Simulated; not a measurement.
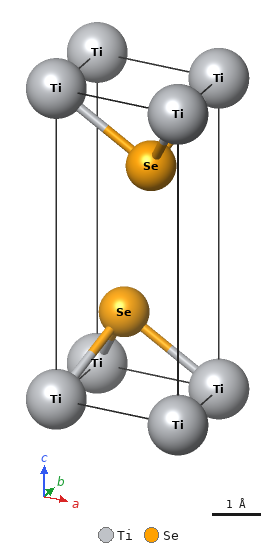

Reference structure: crystalline TiSe₂ (built on the CdI2 type). The picture is a ball-and-stick view of the cell of the calculation, seen slightly off an axis.

These are results of DFT PBE, spin-orbit coupling, plane waves, PAW, not measurements. Settings: plane-wave cutoff 420 eV; k-point mesh 12 × 12 × 6; occupations gaussian; smearing width 0.05 eV; spin-orbit.

The variant: The cell is strained by +0.5 % along [3 2 0], −0.5 % along [1 −3 0], none along the third axis (volume 0.0 %), the atoms keeping their fractional coordinates. No relaxation follows.

**What does the calculation give for the changed structure?**

The energy changes by less than 1 meV per atom. The pressure goes from 0.0 to 0.0 GPa. The principal stresses (compression positive) are 0.4 GPa roughly along [2 −3 1], −0.4 GPa roughly along [3 2 0], none along the third axis. The largest forces, 0.022 eV/Å, act on 2 Se atoms of the calculation's cell. It is metallic before and after. Among the bonded contacts that change: Se–Ti 2.564 → 2.557 to 2.572 Å. The space group (tolerance 0.01 Å) goes from P-3m1 (No. 164) to P-1 (No. 2).

Limits of the set-up: without a dispersion correction the spacing of layers or molecules that only dispersion holds together is unreliable.

Wall time of the runs with 3 atoms in the input: PBE fixed-volume relaxation with spin-orbit coupling, 82 s; PBE single point with spin-orbit coupling, 2.2 min. They ran on 4 threads of AMD EPYC 7R43 (Zen 3). The times give a sense of scale, and aren't a controlled comparison. The hosts were shared, so the times are rough. The program was a development build.
